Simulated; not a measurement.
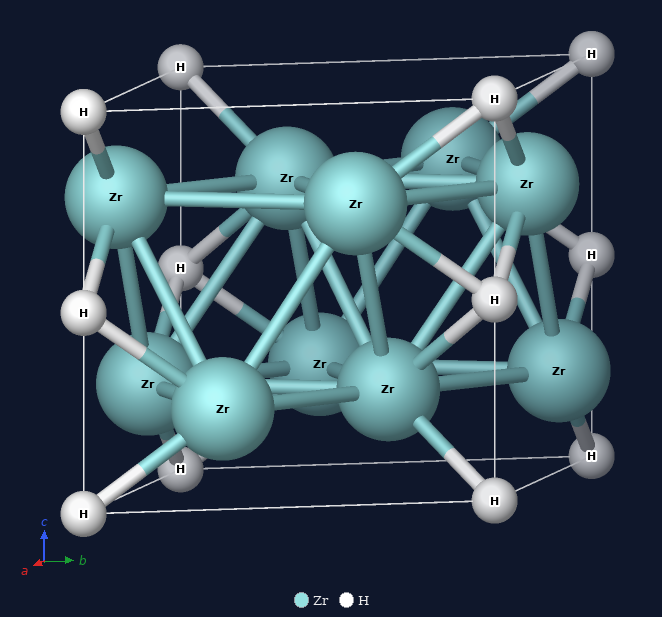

The image is a ball-and-stick drawing of a crystal, viewed slightly off an axis. One conventional unit cell is framed, with atoms on its boundary repeated. Cell: a = 5.60 Å, b = 5.60 Å, c = 5.27 Å, α = 90.00°, β = 90.00°, γ = 120.00°.

The cell started as a structure type filled with these elements by a generator (whether the compound takes this form wasn't checked). Earlier steps of the study, as a rule a relaxation of our own, may have changed the cell and positions, so they can lie some per cent off the listed ones. It was run through an electronic-structure code as a DFT input.

Q: Notes on the structure:

A: The material is Zr$_{3}$H. The symmetry is that of P6_3/mcm (No. 193), on a primitive hexagonal lattice. Cell content: 6 Zr, 2 H, that is 2 formula units. Coordination numbers (contacts within bonding distance): Zr 14 and H 6.

Computational set-up: unnamed code, DFT PBE, scalar-relativistic, plane waves, PAW, a basis cut at 420 eV, k-mesh 12×12×8, Gaussian smearing of 0.1 eV, no spin polarisation.

Q: Classify it as metallic or gapped, with the value.

A: No gap: in this calculation bands cross the Fermi level.

Q: What does a Bader analysis give?

A: Zr +0.23 e; H -0.69 e.

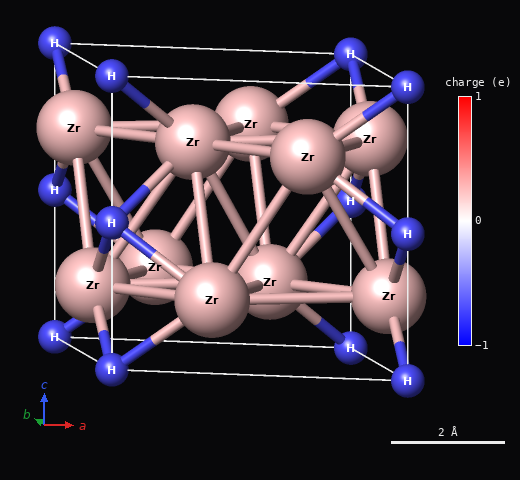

The atoms coloured by those charges. The run's cell of 8 atoms is drawn.

Q: Can this geometry be taken as optimised?

A: Yes. All forces vanish to within 0.01 eV/Å. The pressure is 0.0 GPa, close to zero.

The PBE single point behind this (8 atoms in its input) needed 5.5 min of wall time on one thread of Intel Xeon at 2.5 GHz (Skylake/Cascade Lake), with a peak memory of 1.1 GiB. The command was `dft run input.yaml --threads 1 --pin off --max-ram 2560MiB --backend cpu --events-out ev --progress --plain --runs-dir out`. The host was shared, and the program was a development build.
